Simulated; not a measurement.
Structure (in its standard cell), the input geometry of an electronic-structure calculation (not necessarily at equilibrium):

```
CELL_PARAMETERS angstrom
3.17946 0.00000 0.00000
-1.58973 2.75350 0.00000
0.00000 0.00000 16.42251
ATOMIC_POSITIONS crystal
Na 0.66667 0.33333 0.83333
Sc 0.00000 0.00000 0.00000
O 0.33333 0.66667 0.93245
O 0.00000 0.00000 0.73422
Na 0.33333 0.66667 0.16667
Sc 0.66667 0.33333 0.33333
O 0.00000 0.00000 0.26578
O 0.66667 0.33333 0.06755
Na 0.00000 0.00000 0.50000
Sc 0.33333 0.66667 0.66667
O 0.66667 0.33333 0.59911
O 0.33333 0.66667 0.40089
```

### What does the kinematic electron diffraction pattern along [210] look like at 80 kV (B = 0.5 Å²)?

The spots form a rectangular net whose two shortest vectors correspond to d = 5.47 Å and 1.59 Å, 90.0° apart. They are 0 0 3 and 1 -2 0. The pattern has symmetry 2mm. The lattice centring (R) removes all reflections that break −h + k + l = 3n.

Strongest reflections with d > 0.80 Å, one of each family (|F|² from tabulated Gaussian fits of the electron scattering factors, times a small damping for the curvature of the Ewald sphere):

| hkl | d (Å) | I (strongest = 100) |
| --- | --- | --- |
| 1 -2 0 | 1.590 | 100 |
| 0 0 3 | 5.474 | 86 |
| 0 0 12 | 1.369 | 40 |
| 0 0 6 | 2.737 | 39 |
| 1 -2 12 | 1.037 | 17 |
| 0 0 15 | 1.095 | 11 |

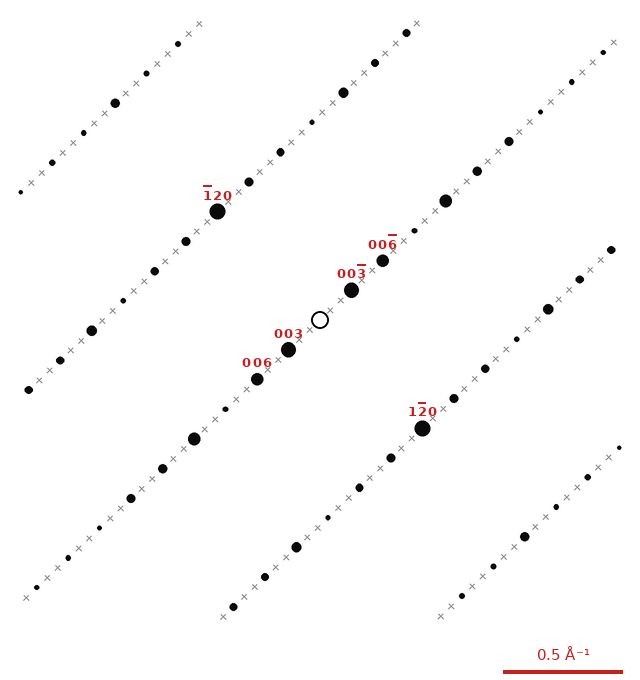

Calculated pattern, seen from the source side with [210] pointing towards the source; crosses mark the places of extinct reflections.
